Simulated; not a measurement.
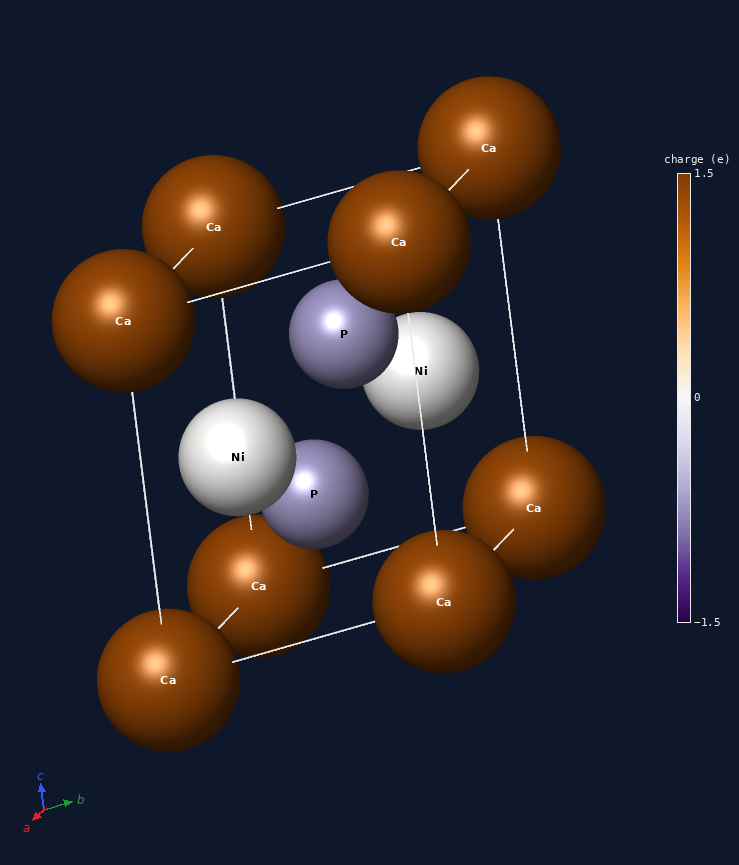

Spheres-only model, viewed slightly off an axis. The edges of the simulation cell are marked. The atoms of this CaNi₂P₂ cell are coloured by their Bader charge.

The numbers come from an electronic-structure code, DFT, PAW plane waves, r2SCAN, using plane-wave cutoff 500 eV, the zone sampled with 6×6×6 points, Fermi-Dirac smearing of 0.1 eV, collinear spins.

What charges do the elements carry?

Answer. Most positive: Ca; most negative: P. Charges: about Ca +1.4 e; Ni 0.0 e; P -0.7 e.

The picture shows a generated cell, made by putting these elements into a known structure type (the compound may or may not exist in this form); the geometry isn't optimised. It was run through an electronic-structure code as a DFT input.

At this level of theory the cell isn't at rest (compressed, at 7 GPa and force components up to 1.1 eV/Å), so its distances can differ from those at equilibrium, the more so the softer the solid.

Time and hardware: the run behind this (5 atoms in its input) took 3.7 min of wall time on one thread (processor not recorded). The program was a development build.
